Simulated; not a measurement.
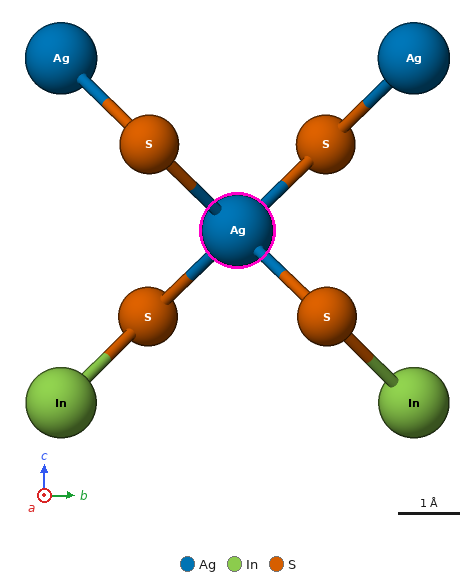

Perfect InAgS$_{2}$. A ball-and-stick model of the atoms within 4.6 Å of one point, in a slice 5.0 Å thick across the line of sight, seen along the a axis.

The calculation used DFT, PBEsol, PAW, plane waves. (plane-wave cutoff 420 eV; k-point mesh 1 × 1 × 1; mesh shifted by (0.25, 0.25, 0.25); no spin polarisation) Fermi-Dirac smearing of 0.01 eV. A uniform background neutralises the charged cell. The axes drawn are those of the host's conventional cell.

A silver atom is taken out (a vacancy) at the ringed place, in charge state −1. The supercell has 64 sites, and the atoms are relaxed at the host's cell.

> Predict the relaxed surroundings of the defect.

Around the empty Ag site the host had 4 S at 2.51 Å; after relaxation the nearest atoms are 4 S at 2.30 to 2.36 Å. Of the host's atoms, a sulfur atom moves furthest from its site, by 0.22 Å.

The relaxed defect, seen from the same direction:

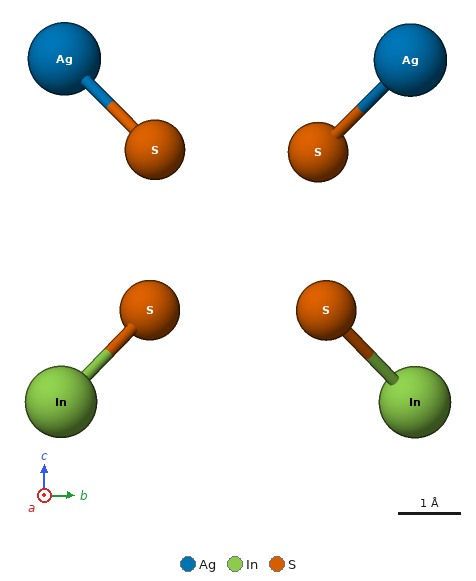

Limits of the set-up: the cell is charged, on a uniform background, and energies carry no finite-size correction.

Run time: the PBEsol relaxation behind this (63 atoms in its input) took 4.5 s (wall time) on one NVIDIA GB200 GPU, with 8 threads of Arm Neoverse V2. Command: `dft run in.yaml --threads 8 --pin off --max-ram 118750MiB --runs-dir r --events-out ev --progress --plain --backend cuda --devices 0, --max-vram 170GiB`. The machine was shared, and the program was a development build.
